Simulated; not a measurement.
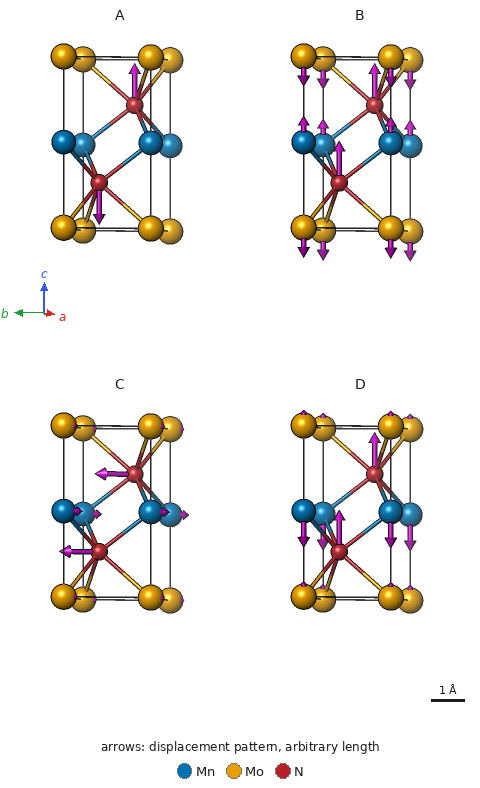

Four optical modes of solid MnMoN₂ (a generated structure) at the zone centre, in no order (one member of each degenerate set). Displacements are drawn as purple arrows; their common scale and sign are arbitrary. A ball-and-stick model of the cell of the calculation, seen from a free direction. Only the shorter bonds are drawn.

Theory: DFT PBE, scalar-relativistic, plane waves, PAW. (plane-wave cutoff 420 eV; k-point mesh 18 × 18 × 10; occupations gaussian; smearing width 0.2 eV; collinear spin)

The frequencies depend somewhat on the k-mesh and the smearing.

**Order them from the lowest to the highest frequency (imaginary ones first).**

D (306 cm⁻¹), B (379 cm⁻¹), C (438 cm⁻¹), A (557 cm⁻¹). D, A₂u: The N and Mo sublattices move against the Mn sublattice, along c; the kinetic energy is shared as Mn 52 %, N 45 %, Mo 3 %. B, A₂u: The N and Mn sublattices move against the Mo sublattice, along c; the kinetic energy is shared as Mo 43 %, N 40 %, Mn 17 %. C, E_u: The N sublattice moves against the Mn and Mo sublattices, along b; the kinetic energy is shared as N 82 %, Mn 14 %, Mo 4 %. A, A₁g: The Mn and Mo atoms stay at rest; all motion is along c; atoms of one kind move against one another, with no net shift of their sublattice. The crystal is metallic in this run.

Cost: the PBE phonon run behind this took 20 min (wall time) on one thread of AMD EPYC 9R45 (Zen 5), with a peak memory of 1.9 GiB. Launch command: `dft run input.yaml --threads 1 --pin off --max-ram 2560MiB --backend cpu --events-out ev --progress --plain --runs-dir out`. The host was shared, so the time is rough. The program was a development build.
